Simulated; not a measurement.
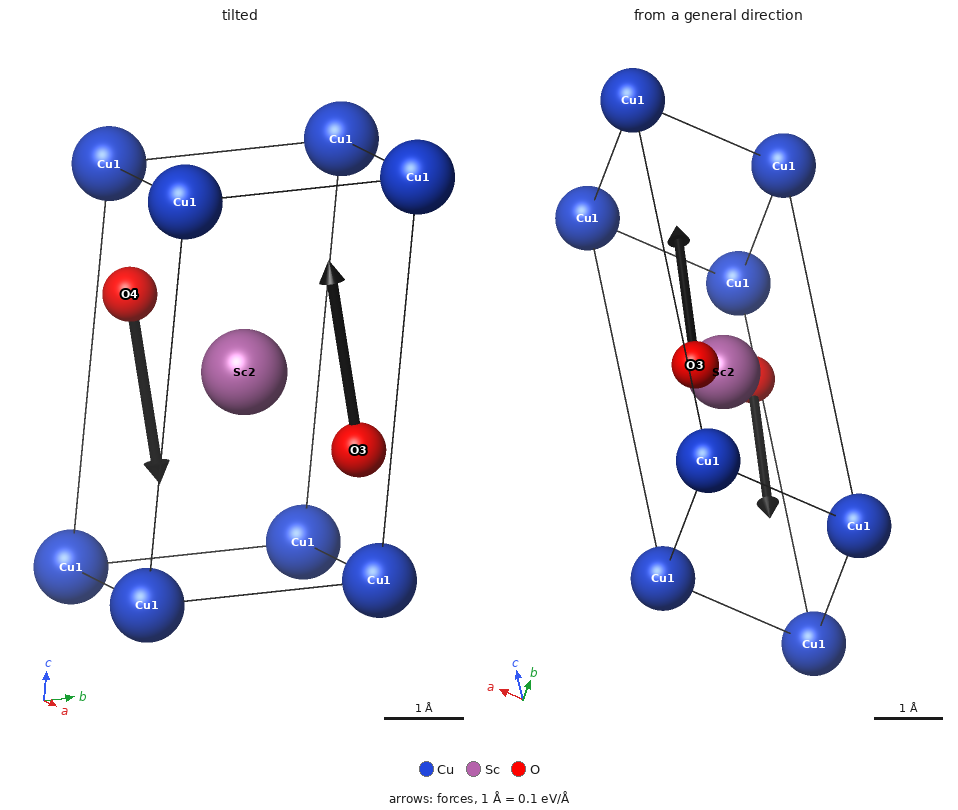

View slightly off an axis and from a general direction, drawn as a spheres-only model. The box is the cell (the run's own, in a reduced setting); atoms on or close to its faces, edges and corners are drawn wherever they repeat. The arrows are the computed forces on the atoms.

System: ScCuO₂. All computed values are from DFT, HSE06, plane waves, PAW. Settings: a 420 eV plane-wave basis, k-points about 0.40 Å⁻¹ apart, no spin polarisation.

Question: Could this be the end point of a relaxation?

Answer: No. The atoms still feel forces of up to about 0.22 eV/Å, far above a usual threshold of 0.01 to 0.03 eV/Å.

Question: Name the atom under the greatest force.

Answer: O3 and O4, about 0.22 eV/Å.

The structure comes from a structure type filled with these elements by a generator (whether the compound takes this form wasn't checked). The cell was then strained or its atoms displaced on purpose. It went into a calculation with the program.

Time and hardware: the HSE06 single point behind this (4 atoms in its input) took 83 s of wall time on 4 threads of Arm Neoverse V1, with a peak memory of 2 GiB. The host was shared with other jobs. The program was a development build.
